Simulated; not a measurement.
## Geometry relaxation of P

System: P (I4₁/amd, 2 atoms in the cell).
Method: DFT, PBE, PAW with the program's default frozen-core files, scalar-relativistic, no spin polarisation.

Its volume is 0.60 times that of the source entry. It belongs to a series of runs on one base structure; here: shape and atoms relaxed at 0.6 of the volume.

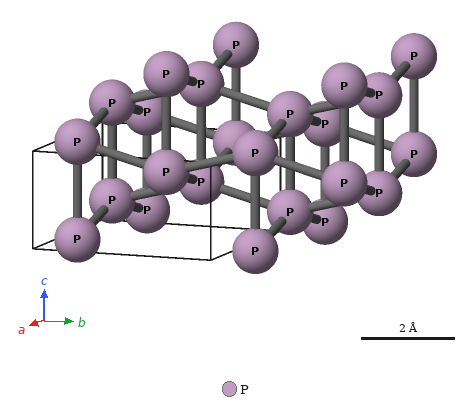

**Figure 1.** The structure as given in the input (ball-and-stick view of the cell 2 times as large as that of the calculation, set on its symmetry axes, repeated 1 × 2 × 2, seen slightly off an axis).

Summary:

```json
{"quantity": "outcome", "value": "converged"}
{"quantity": "space group (tolerance 0.01 Å)", "value": "I4₁/amd (141)"}
{"quantity": "electrons treated", "value": "10"}
{"quantity": "free energy", "value": "−1507.6310 eV"}
{"quantity": "Fermi energy", "value": "20.288 eV"}
{"quantity": "pressure", "value": "120.15 GPa"}
{"quantity": "final volume", "value": "18.06 Å³"}
{"quantity": "largest force (length of the vector) at the end", "value": "under 0.001 eV/Å"}
{"quantity": "final cell", "value": "a = 3.089 Å, b = 3.089 Å, c = 3.089 Å, α = 96.99°, β = 96.99°, γ = 139.18°"}
{"quantity": "hardware", "value": "1 thread of Intel Xeon (Granite Rapids), 64 GiB of memory available, shared host"}
{"quantity": "wall time", "value": "10 s"}
{"quantity": "peak memory", "value": "0.42 GiB"}
```

Remarks:

The cell is under a pressure of 120 GPa at this level, so it is not at its volume of zero pressure.

Input:
```yaml
crystal:
  lattice:
    - [-2.057431749, 2.057431749, 1.0668473536]
    - [2.057431749, -2.057431749, 1.0668473536]
    - [2.057431749, 2.057431749, -1.0668473536]
  atoms:
    - { symbol: P, position: [-0.375, -0.125, -0.25] }
    - { symbol: P, position: [0.375, 0.125, 0.25] }
kpoints:
  mp_grid: { grid: [18, 18, 18] }
scf:
  occupations: { method: fermi_dirac, width: 0.1 }
hamiltonian:
  xc: pbe
  pseudopotentials: { kind: paw }
output:
  forces: true
  stress: true
  write_density: true
  write_potential: true
  elf: true
  volumetric_format: npy
relax:
  f_tol: 0.005
  max_steps: 30
  cell: { stress_tol: 0.35, fix: [volume] }
```

Launch command:
```bash
dft run input.yaml --threads 1 --pin off --max-ram 2048MiB --backend cpu --events-out ev --progress --plain --runs-dir out
```

Output:
```
Engine: dft, x86_64-unknown-linux-gnu
Pseudopotentials: kind: paw
Pseudopotential: P, paw, valence charge 5, recommended cutoff 420 eV (normal), P.paw
Functional definition: PBE
  parameter kappa = 0.804
  parameter beta = 0.06672455060314922
  exchange = pbe_x(kappa = kappa, mu = beta*pi^2/3)
  correlation = pbe_c(beta = beta)
Crystal: 2 atoms, lattice volume = 18.064 Å³
Basis set: ecut = 420 eV, 351 PW (Γ), exchange–correlation on 48×48×48 points (8 copies of the dense FFT grid, shifted against one another)
Bands: 9, of which v1, the nominal top of the filled ones, is band 5 counted from 1 (4 counted from 0)
Symmetry: 16 space group operations
Space group: I41/amd (ITA 141), of the structure as read, at distance tolerance 2.6e-5 Å
k-points: 480 of 5832
Non-local potential: P, projectors of the file, l = 0: 2, l = 1: 2, l = 2: 2
PAW form: soft (Blöchl's): semilocal exchange-correlation on the pseudo side does not see the compensation charge
PAW one-centre angular grid: P, 110 points (default); XC on 64 Gauss nodes
Initial density: superposition of atomic densities (neutral atoms: chi_scale 0, normalization atom), corrected by the library's trained network
Initial wavefunctions: pseudopotential atomic-orbital guess
Functional: x = pbe(κ = 0.804, μ = 0.2195149727645171), c = pbe(β = 0.06672455060314922)
SCF iter   1: F=—  HF=-1507.626371 eV  |F-HF|=—  |Δ(HF+E_count)|=         —  Δρ=1.14e-2  dr2=1.14e-2  ethr=1.77e-3  ⟨swp⟩=5.1  Hψ=32907  notcnv=0
preconditioner: auto → none  [metal: Δε(μ)=0.043 eV  Ē_g=14.853 eV  σ=0.100 eV  W_gap=0.11  n_scr=4 (ndim 8)  ℏωp=27.6 eV  f_vac=0.000  D(μ)=0.64/eV (n_scr^D=4)  sad-step TF]
SCF iter   2: F=—  HF=-1507.624898 eV  |F-HF|=—  |Δ(HF+E_count)|=   1.47e-3  Δρ=6.85e-3  dr2=4.19e-3  ethr=1.14e-4  ⟨swp⟩=1.0  Hψ=8160  notcnv=0
SCF iter   3: F=—  HF=-1507.624084 eV  |F-HF|=—  |Δ(HF+E_count)|=   8.14e-4  Δρ=2.11e-4  dr2=1.71e-6  ethr=4.19e-5  ⟨swp⟩=1.4  Hψ=5013  notcnv=0
SCF iter   4: F=—  HF=-1507.624081 eV  |F-HF|=—  |Δ(HF+E_count)|=   3.64e-6  Δρ=4.66e-5  dr2=2.81e-7  ethr=1.71e-8  ⟨swp⟩=2.0  Hψ=6825  notcnv=0
iter 5 did not close the SCF: its close was put off for the readings that it lacked (scf_convergence_deferred on its scf_iter line)
SCF iter   5: F=-1507.624081 eV  HF=-1507.624081 eV  |F-HF|=3.76e-10  |Δ(HF+E_count)|=   3.65e-8  Δρ=4.16e-6  dr2=1.48e-9  ethr=2.81e-9  ⟨swp⟩=2.0  Hψ=6697  notcnv=0
SCF iter   6: F=-1507.624081 eV  HF=-1507.624081 eV  |F-HF|=2.27e-12  |Δ(HF+E_count)|=  2.35e-10  Δρ=4.15e-7  dr2=1.26e-11  ethr=1.48e-11  ⟨swp⟩=4.0  Hψ=19995  notcnv=0
SCF 1 converged in 6 iterations: F = -1507.624081 eV  dr2 = 1.26e-11
  greatest PAW one-centre occupation: 0.797 electrons in one spin orbital (limit 2), on the P atom at site 1 (counted from 0), in its partial waves of l = 0
relax step   1: F+E_penalty+E_count = -1507.62408055 eV  Δ(F+E_penalty+E_count) = +0.000e0 eV  max|allowed force component| = 6.939e-18 eV/Å  Δτ_max = 0.0000 Å  P = +120.461 GPa  Ω = 18.064 Å³  fix = [volume]  reactions: volume +120.461 GPa  (6 SCF iters, accepted)
Initial density: handed on by an earlier stage of this run
Initial wavefunctions: those handed on with the density
iter 1 solved again at ethr=3.30e-6 eV; its pass at ethr=3.10e-3 eV (dr2=3.30e-4 eV) is discarded
SCF iter   1: F=—  HF=-1507.629631 eV  |F-HF|=—  |Δ(HF+E_count)|=         —  Δρ=1.72e-3  dr2=3.93e-4  ethr=3.30e-6  ⟨swp⟩=2.7  Hψ=35209  notcnv=0
preconditioner: auto → none  [metal: Δε(μ)=0.008 eV  Ē_g=14.840 eV  σ=0.100 eV  W_gap=0.02  n_scr=4 (ndim 8)  ℏωp=27.6 eV  f_vac=0.000  D(μ)=0.65/eV (n_scr^D=4)]
SCF iter   2: F=—  HF=-1507.629485 eV  |F-HF|=—  |Δ(HF+E_count)|=   1.46e-4  Δρ=6.07e-4  dr2=4.51e-5  ethr=3.30e-6  ⟨swp⟩=1.7  Hψ=5524  notcnv=0
SCF iter   3: F=—  HF=-1507.629470 eV  |F-HF|=—  |Δ(HF+E_count)|=   1.58e-5  Δρ=4.09e-5  dr2=9.84e-8  ethr=2.00e-9  ⟨swp⟩=6.6  Hψ=25870  notcnv=0
SCF iter   4: F=-1507.629470 eV  HF=-1507.629470 eV  |F-HF|=8.28e-11  |Δ(HF+E_count)|=   3.25e-8  Δρ=2.71e-6  dr2=5.28e-10  ethr=9.84e-10  ⟨swp⟩=5.5  Hψ=20787  notcnv=0
SCF 2 converged in 4 iterations: F = -1507.629470 eV  dr2 = 5.28e-10
relax step   2: F+E_penalty+E_count = -1507.62946957 eV  Δ(F+E_penalty+E_count) = -5.389e-3 eV  max|allowed force component| = 1.388e-17 eV/Å  Δτ_max = 0.0000 Å  P = +120.257 GPa  Ω = 18.064 Å³  energy of the carried Pulay correction = +2.083e-6 eV  fix = [volume]  reactions: volume +120.257 GPa  (4 SCF iters, dr2 threshold 2.00e-7 eV, accepted)
iter 1 solved again at ethr=2.32e-6 eV; its pass at ethr=3.10e-3 eV (dr2=2.32e-4 eV) is discarded
SCF iter   1: F=—  HF=-1507.631064 eV  |F-HF|=—  |Δ(HF+E_count)|=         —  Δρ=1.43e-3  dr2=2.75e-4  ethr=2.32e-6  ⟨swp⟩=2.7  Hψ=34823  notcnv=0
preconditioner: auto → none  [metal: Δε(μ)=0.006 eV  Ē_g=14.832 eV  σ=0.100 eV  W_gap=0.02  n_scr=4 (ndim 8)  ℏωp=27.6 eV  f_vac=0.000  D(μ)=0.65/eV (n_scr^D=4)]
SCF iter   2: F=—  HF=-1507.630961 eV  |F-HF|=—  |Δ(HF+E_count)|=   1.02e-4  Δρ=5.05e-4  dr2=3.15e-5  ethr=2.32e-6  ⟨swp⟩=1.7  Hψ=5484  notcnv=0
SCF iter   3: F=—  HF=-1507.630951 eV  |F-HF|=—  |Δ(HF+E_count)|=   1.08e-5  Δρ=3.39e-5  dr2=6.57e-8  ethr=2.00e-9  ⟨swp⟩=6.4  Hψ=25682  notcnv=0
SCF iter   4: F=-1507.630951 eV  HF=-1507.630951 eV  |F-HF|=5.37e-11  |Δ(HF+E_count)|=   2.38e-8  Δρ=2.27e-6  dr2=3.75e-10  ethr=6.57e-10  ⟨swp⟩=5.4  Hψ=20658  notcnv=0
SCF 3 converged in 4 iterations: F = -1507.630951 eV  dr2 = 3.75e-10
relax step   3: F+E_penalty+E_count = -1507.63095058 eV  Δ(F+E_penalty+E_count) = -1.481e-3 eV  max|allowed force component| = 1.388e-17 eV/Å  Δτ_max = 0.0000 Å  P = +120.147 GPa  Ω = 18.064 Å³  energy of the carried Pulay correction = +3.844e-6 eV  fix = [volume]  reactions: volume +120.147 GPa  (4 SCF iters, dr2 threshold 2.00e-7 eV, accepted)
Initial wavefunctions: pseudopotential atomic-orbital guess (no wavefunctions were taken with the density)
iter 1 solved again at ethr=1.36e-8 eV; its pass at ethr=3.10e-3 eV (dr2=1.36e-6 eV) is discarded
SCF iter   1: F=—  HF=-1507.630956 eV  |F-HF|=—  |Δ(HF+E_count)|=         —  Δρ=2.04e-5  dr2=6.47e-9  ethr=1.36e-8  ⟨swp⟩=3.1  Hψ=46301  notcnv=0
preconditioner: auto → none  [metal: Δε(μ)=0.007 eV  Ē_g=14.833 eV  σ=0.100 eV  W_gap=0.02  n_scr=4 (ndim 8)  ℏωp=27.6 eV  f_vac=0.000  D(μ)=0.65/eV (n_scr^D=4)]
SCF iter   2: F=—  HF=-1507.630957 eV  |F-HF|=—  |Δ(HF+E_count)|=   1.60e-6  Δρ=1.03e-5  dr2=1.64e-9  ethr=6.47e-11  ⟨swp⟩=2.0  Hψ=5903  notcnv=0
SCF iter   3: F=-1507.630957 eV  HF=-1507.630957 eV  |F-HF|=2.27e-13  |Δ(HF+E_count)|=   7.25e-9  Δρ=1.07e-7  dr2=6.99e-13  ethr=9.80e-12  ⟨swp⟩=6.5  Hψ=21225  notcnv=0
SCF 4 converged in 3 iterations: F = -1507.630957 eV  dr2 = 6.99e-13
relax step   4: F+E_penalty+E_count = -1507.63095746 eV  Δ(F+E_penalty+E_count) = -6.882e-6 eV  max|allowed force component| = 1.388e-17 eV/Å  Δτ_max = 0.0000 Å  P = +120.147 GPa  Ω = 18.064 Å³  fix = [volume]  reactions: volume +120.147 GPa  stress off target by 1.69e-1 GPa on what of the cell is left free  SCF on the basis re-selected at this cell (its energy is not comparable with the rows above)  (3 SCF iters)
```

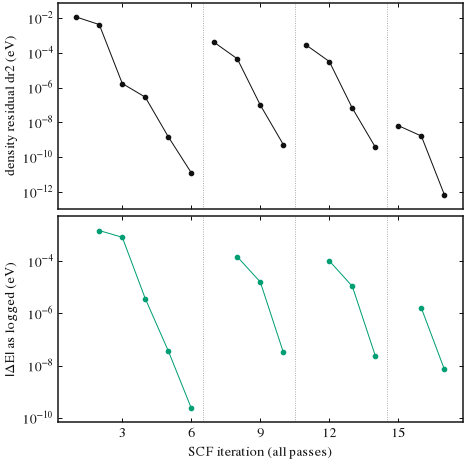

**Figure 2.** Convergence of the self-consistent field: density residual dr2 and size of the energy change against the SCF iteration. The dotted lines part the SCF passes of the relaxation: geometry steps, rejected trials and re-solves on a re-selected basis. The passes take 6, 4, 4 and 3 iterations.

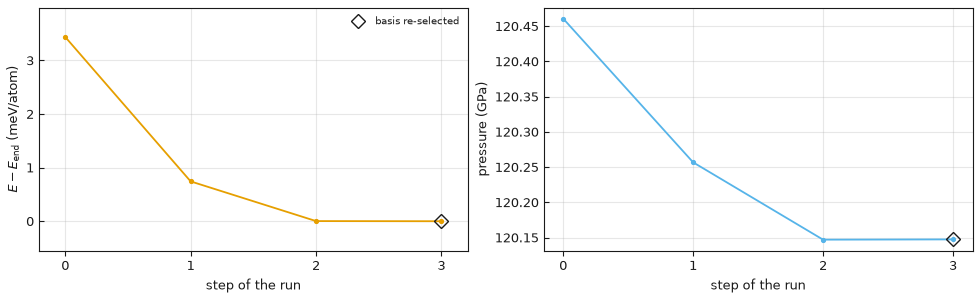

**Figure 3.** Progress of the relaxation, step by step (the first geometry is step 0 here and step 1 in the log).

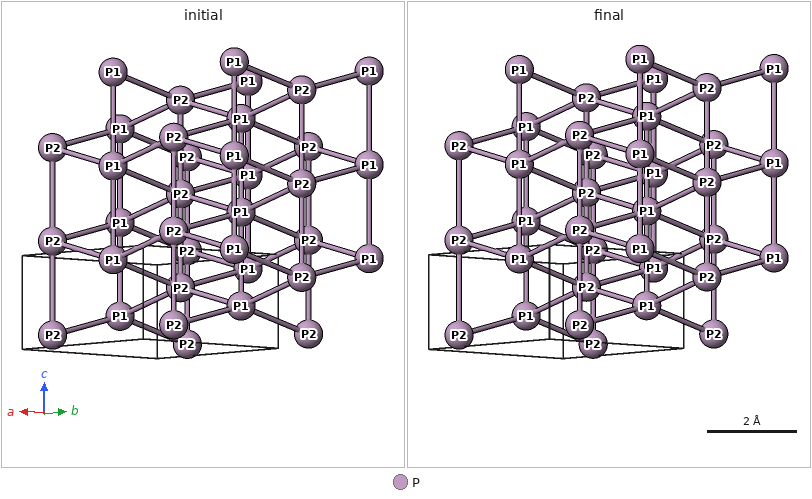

**Figure 4.** Before (left) and after (right) the relaxation, at one scale (ball-and-stick view of the cell 2 times as large as that of the calculation, set on its symmetry axes, repeated 1 × 2 × 3, seen at an oblique angle). The energy falls by 3.4 meV per atom in 2 geometry steps. All forces vanish by symmetry, so only the cell relaxes. The pressure goes from 120.46 to 120.15 GPa. No atom moves by more than 0.005 Å relative to the cell. The drawn cell changes at constant volume: a = b 4.115 → 4.095 Å (−0.5 %), c 2.134 → 2.155 Å (+1.0 %). Among the contacts that change: P1–P1 2.134 → 2.155 Å, P1–P2 2.125 → 2.117 Å. The space group stays I4_1/amd (No. 141). A last SCF at the same geometry on a re-selected plane-wave basis shifts the energy by next to nothing (0.0 meV per atom). (Atoms are counted from 1 in the order of the input.)

```
basis re-selected at this cell: Δ(F+E_penalty+E_count) = -6.882e-6 eV, ΔP = +0.000 GPa vs the last step (what re-selecting the basis moved, of the pressure what is left beyond the Pulay correction that the steps carried, after the strain that the cell walked since its last selection, with what the two solves' SCF thresholds leave and, on support functions, any second-order correction that the steps lacked; it is no measure of the basis error at this ecutwfc). This SCF's stress stands 1.69e-1 GPa from its target on what of the cell is left free (relax.cell.stress_tol is 3.50e-1 GPa) and its largest allowed force component is 1.39e-17 eV/Å (relax.f_tol is 5.00e-3 eV/Å): within both
SCF converged after 3 iterations
Free energy (F): -1507.630957 eV
Harris-Foulkes:  -1507.630957 eV  (|F-HF|=2.27e-13)
Internal energy: -1507.609619 eV  (E = F + TS)
E sigma→0 (E₀):  -1507.620288 eV
Entropy (-TS):   -0.021338 eV (-10.669 meV/atom)
Fermi energy:    20.288387 eV
--- Per-component energies (eV) ---
  E_band       = 111.028958
  E_kinetic    = 174.137428
  E_local      = 15.131344  (includes V_loc(G=0)·N_el)
  E_nonlocal   = 67.894702
  E_hartree    = 3.466765
  E_xc         = -135.101151
  E_vxc        = -137.656528  (∫ρ·V_xc dr)
  E_paw        = -1139.175535  (= ΣΔE_a)
  E_vpaw       = -15.411525  (= ΣTr[D̂ρ^β])
  E_aug_tail   = 0.000007  (compensation charges beyond the density's cutoff)
  E_ewald      = -493.963179
  E_smearing   = -0.021338  (= −TS)
  E_closure    = 0.000000  (closes the sum)
  Σ components = -1507.630957   (vs F -1507.630957, Δ=0.00e0)
--- Forces (eV/Å), atoms counted from 1 ---
  atom   1  P      0.00000000     0.00000000     0.00000000
  atom   2  P      0.00000000     0.00000000     0.00000000
  max |Σ_I F_I| component: 5.55e-17 eV/Å
--- Stress (GPa, compression-positive) ---
      120.062809       0.000000       0.000000
        0.000000     120.062809      -0.000000
        0.000000       0.000000     120.316701
  P = ⅓ Tr σ = 120.1474 GPa (1201.474 kbar)
--- Band table (eV; the first three rows and the last of 480) ---
  k-point 0: bands = ["-2.2367", "12.6937", "12.6937", "14.1431", "17.8578", "26.4450", "28.8616", "28.8616", "29.4955"]
  k-point 1: bands = ["-2.1847", "11.8383", "12.7407", "14.7572", "18.2285", "25.7026", "28.1169", "29.6391", "30.0628"]
  k-point 2: bands = ["-2.0288", "10.4618", "12.8818", "15.4537", "19.2947", "24.4111", "27.0322", "30.6258", "30.9586"]
  k-point 479: bands = ["5.3851", "5.3851", "6.7829", "6.7829", "26.0579", "26.0579", "34.6144", "34.6144", "35.1721"]
--- Relaxed structure (3 steps of the walk, 3 accepted, 1 SCFs on fresh bases) ---
  F+E_penalty+E_count = -1507.63095746 eV   max|allowed force component| = 1.388e-17 eV/Å   (the final SCF, on the basis selected at the relaxed cell)
  cell:  # Å, volume = 18.0640 Å³
    - [-2.0473284428815806, 2.0473284428815806, 1.0774028471800114]
    - [2.0473284428815806, -2.0473284428815806, 1.0774028471800114]
    - [2.0473284428815806, 2.0473284428815806, -1.0774028471800114]
  atoms:
    - { symbol: P, position: [-0.375, -0.125, -0.25] }
    - { symbol: P, position: [0.375, 0.125, 0.25] }
```

File rho_z.tsv:
```
# z_ang	rho[e/angstrom^3]
# format = dft-planar-average/11
# lattice	-2.047328443	2.047328443	1.077402847
# lattice	2.047328443	-2.047328443	1.077402847
# lattice	2.047328443	2.047328443	-1.077402847
# sites	2
# site	15	0.000000000	-1.023664221	-0.269350712
# site	15	-0.000000000	1.023664221	0.269350712
0.000000	6.092998e-1
0.128722	6.028404e-1
0.257443	5.838219e-1
0.386165	5.553156e-1
0.514887	5.250703e-1
0.643609	5.026087e-1
0.772330	4.944451e-1
0.901052	5.026087e-1
1.029774	5.250703e-1
1.158495	5.553156e-1
1.287217	5.838219e-1
1.415939	6.028404e-1
1.544661	6.092998e-1
1.673382	6.028404e-1
1.802104	5.838219e-1
1.930826	5.553156e-1
2.059547	5.250703e-1
2.188269	5.026087e-1
2.316991	4.944451e-1
2.445712	5.026087e-1
2.574434	5.250703e-1
2.703156	5.553156e-1
2.831878	5.838219e-1
2.960599	6.028404e-1
```

File v_z.tsv:
```
# z_ang	v_es[eV]	v_tot[eV]
# format = dft-planar-average/11
# xc	pbe
# density_cutoff_ev	1680
# datasets	P=:simpson_from_first_knot:soft
# lattice	-2.047328443	2.047328443	1.077402847
# lattice	2.047328443	-2.047328443	1.077402847
# lattice	2.047328443	2.047328443	-1.077402847
# sites	2
# site	15	0.000000000	-1.023664221	-0.269350712
# site	15	-0.000000000	1.023664221	0.269350712
0.000000	8.892979e0	-4.689931e0
0.128722	8.049608e0	-5.507160e0
0.257443	5.941371e0	-7.571194e0
0.386165	3.469410e0	-1.006044e1
0.514887	1.347149e0	-1.228468e1
0.643609	-4.096876e-2	-1.377899e1
0.772330	-5.167161e-1	-1.429430e1
0.901052	-4.096876e-2	-1.377899e1
1.029774	1.347149e0	-1.228468e1
1.158495	3.469410e0	-1.006044e1
1.287217	5.941371e0	-7.571194e0
1.415939	8.049608e0	-5.507160e0
1.544661	8.892979e0	-4.689931e0
1.673382	8.049608e0	-5.507160e0
1.802104	5.941371e0	-7.571194e0
1.930826	3.469410e0	-1.006044e1
2.059547	1.347149e0	-1.228468e1
2.188269	-4.096876e-2	-1.377899e1
2.316991	-5.167161e-1	-1.429430e1
2.445712	-4.096876e-2	-1.377899e1
2.574434	1.347149e0	-1.228468e1
2.703156	3.469410e0	-1.006044e1
2.831878	5.941371e0	-7.571194e0
2.960599	8.049608e0	-5.507160e0
```

Trajectory as extended XYZ (Å, eV, eV/Å), 4 frames, from step=1 to step=4:
```
2
Lattice="-2.0574 2.0574 1.0668 2.0574 -2.0574 1.0668 2.0574 2.0574 -1.0668" Properties=species:S:1:pos:R:3:forces:R:3 step=1 energy=-1507.62408 pressure_GPa=120.46
P     0.0000   -1.0287   -0.2667    0.0000   0.0000   0.0000
P     0.0000    1.0287    0.2667    0.0000   0.0000   0.0000
2
Lattice="-2.0519 2.0519 1.0726 2.0519 -2.0519 1.0726 2.0519 2.0519 -1.0726" Properties=species:S:1:pos:R:3:forces:R:3 step=2 energy=-1507.62947 pressure_GPa=120.26
P     0.0000   -1.0260   -0.2681    0.0000   0.0000   0.0000
P     0.0000    1.0260    0.2681    0.0000   0.0000   0.0000
2
Lattice="-2.0473 2.0473 1.0774 2.0473 -2.0473 1.0774 2.0473 2.0473 -1.0774" Properties=species:S:1:pos:R:3:forces:R:3 step=3 energy=-1507.63095 pressure_GPa=120.15
P     0.0000   -1.0237   -0.2694    0.0000   0.0000   0.0000
P     0.0000    1.0237    0.2694    0.0000   0.0000   0.0000
2
Lattice="-2.0473 2.0473 1.0774 2.0473 -2.0473 1.0774 2.0473 2.0473 -1.0774" Properties=species:S:1:pos:R:3:forces:R:3 step=4 energy=-1507.63096 pressure_GPa=120.15
P     0.0000   -1.0237   -0.2694    0.0000   0.0000   0.0000
P     0.0000    1.0237    0.2694    0.0000   0.0000   0.0000
```

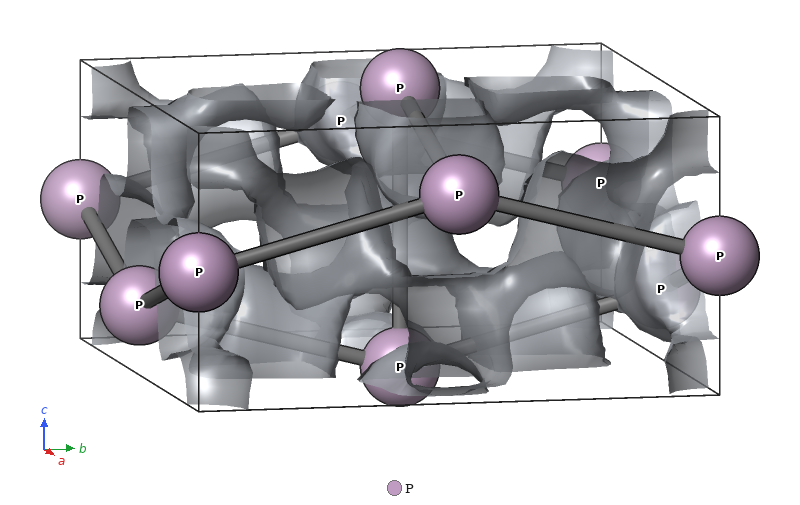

**Figure 5.** Isosurface of the electron localisation function at 0.65 (grey), seen slightly off an axis. Only the valence region is drawn (cores and ρ < 0.01 e/Å³ removed). Sticks mark near contacts. The outline is the cell set on symmetry axes. Along the contacts the grid gives the following. P–P (2.12 Å): the ELF peaks at about 0.85 between the atoms, which marks a shared electron pair. In a PAW calculation such maps are meaningful between the atoms, not at the nuclei.

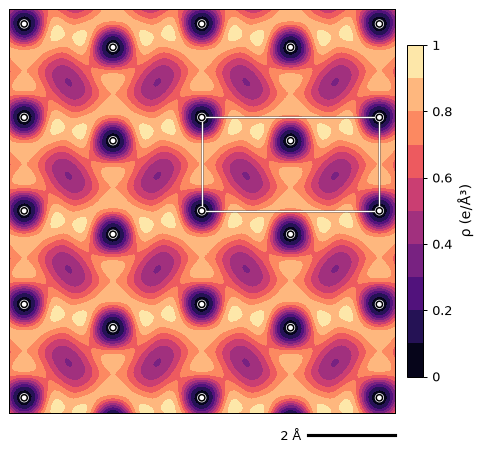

**Figure 6.** Valence charge density (pseudo) on the (010) plane of the conventional cell. Circles mark the nuclei in the plane (P). The section cuts through P sites. P–P (2.12 Å): ρ at the midpoint is about 0.89 e/Å³, a local maximum along the line. Away from the nuclei the density in this plane falls to 0.39 e/Å³ at its lowest.
